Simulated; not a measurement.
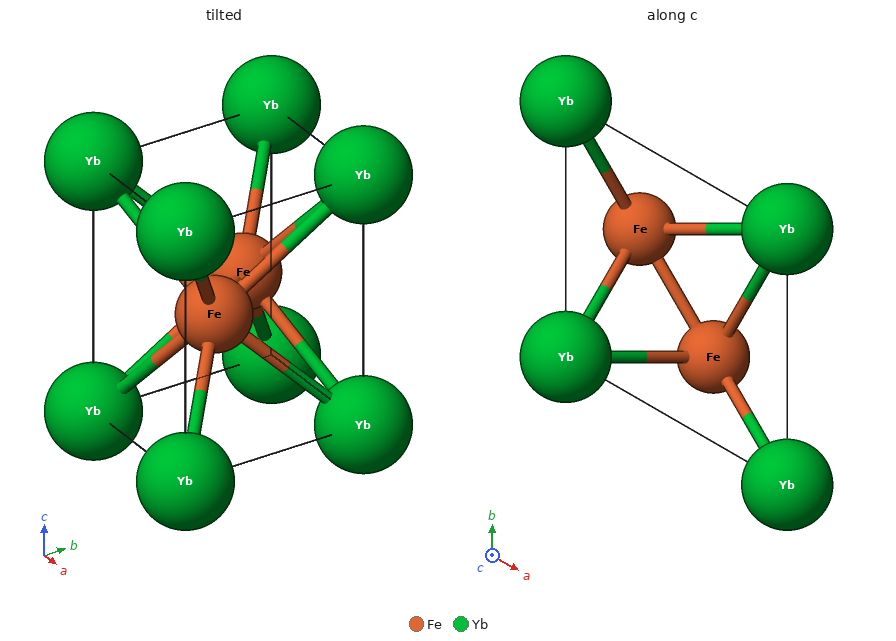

Drawn in the ball-and-stick manner and seen slightly off an axis and along the c axis. The frame is the conventional unit cell; atoms at its boundary are shown with their periodic copies. Cell: a = 3.91 Å, b = 3.91 Å, c = 3.70 Å, α = 90.00°, β = 90.00°, γ = 120.00°.

Note that this is a generated cell, made by putting these elements into a known structure type (the compound may or may not exist in this form), and that it hasn't been relaxed. It was the input of a calculation with the program.

In words:

The material is YbFe$_{2}$. Space group: P6/mmm (No. 191). Lattice: primitive hexagonal. Structure type: AlB₂ type. Content of the cell: 1 Yb, 2 Fe (Z = 1). About every Fe there are six Yb and three Fe (about 2.9 Å to Yb, 2.3 Å to Fe). Each Yb atom is coordinated by twelve Fe at about 2.9 Å. The bonds build a three-dimensional framework.

Calculation details: DFT, PAW plane waves, PBE+U; plane waves to 420 eV, k-points about 0.37 Å⁻¹ apart, Fermi-Dirac smearing of 0.1 eV, U_eff = 6.79 eV on Fe d, U_eff = 5.10 eV on Yb f, collinear spins.

Which atoms carry magnetic moments in this run, and how do they order?

The state reached is antiferromagnetic. Sizes: Fe 2.6 μB; net moment 0.0 μB in the run's cell of 6 atoms.

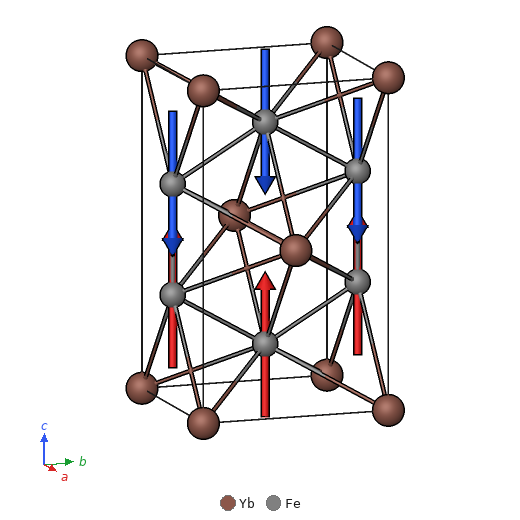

Site moments above 0.25 μB as arrows, small induced ones on non-metal atoms left out (red along the largest or up, blue against, purple across). The run's cell of 6 atoms is drawn in a reduced setting, so axes and origin can differ from the first picture.

Is the electronic structure metallic or gapped?

No gap: in this calculation bands cross the Fermi level.

Give the Bader charge of each element.

Yb +1.04 e; Fe -0.52 e.

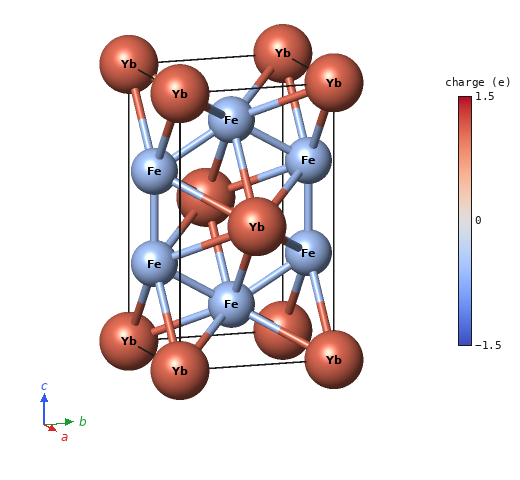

The atoms coloured by those charges. The run's cell of 6 atoms is drawn in a reduced setting, so axes and origin can differ from the first picture.

Do the forces and the stress vanish for this geometry?

No. The largest force is 0.11 eV/Å, on Fe. The pressure is 39.7 GPa, so the cell would expand.

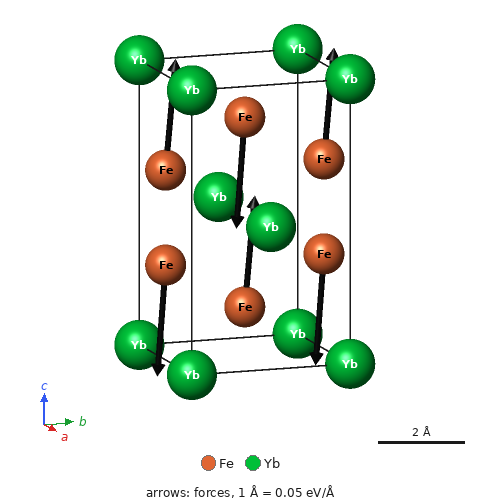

The forces as arrows. The run's cell of 6 atoms is drawn in a reduced setting, so axes and origin can differ from the first picture.

Time and hardware: the run behind this (6 atoms in its input) took 3.1 min of wall time on one thread (processor not recorded). The program was a development build.
